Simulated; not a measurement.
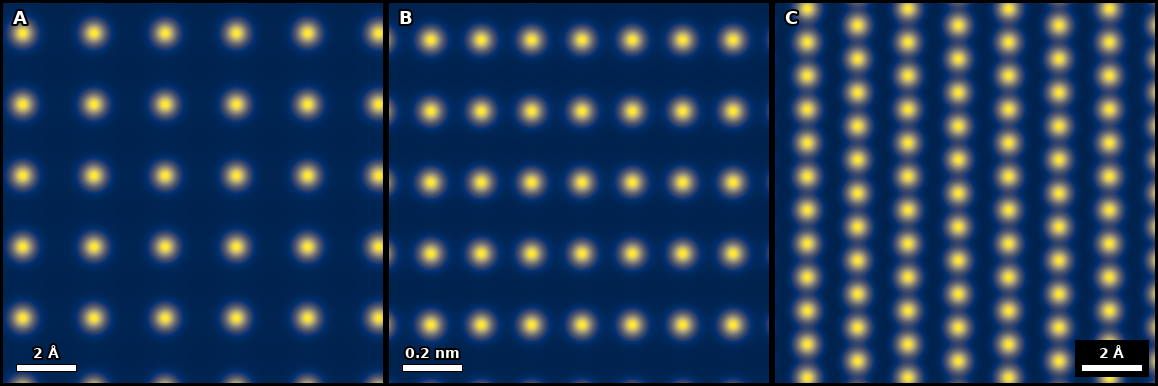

Three views of P (Pm-3m, No. 221) along different zone axes. Simulation: incoherent imaging, intensity Z^1.8 per atom, probe width 0.62 Å, thin sample. The probe carries 25 % of its weight in a tail 2.5 times as wide. Structure used: the geometry relaxed with DFT r2SCAN, scalar-relativistic, plane waves, PAW; the starting structure was generated, so it need not be a known form of this composition.

```
CELL_PARAMETERS angstrom
2.43636 0.00000 0.00000
0.00000 2.43636 0.00000
0.00000 0.00000 2.43636
ATOMIC_POSITIONS crystal
P 0.00000 0.00000 0.00000
```

### Match the panels to the zone axes [001], [110] and [221].

A is [001]: projected cell 2.44 × 2.44 Å, 90°, plane group p4mm. B is [110]: projected cell 1.72 × 2.44 Å, 90°, plane group p2mm. C is [221]: projected cell 1.15 × 1.82 Å, 108°, plane group c2mm.

Cost: the r2SCAN cell relaxation behind this needed 12 s on one thread (processor not recorded). The program was a development build.
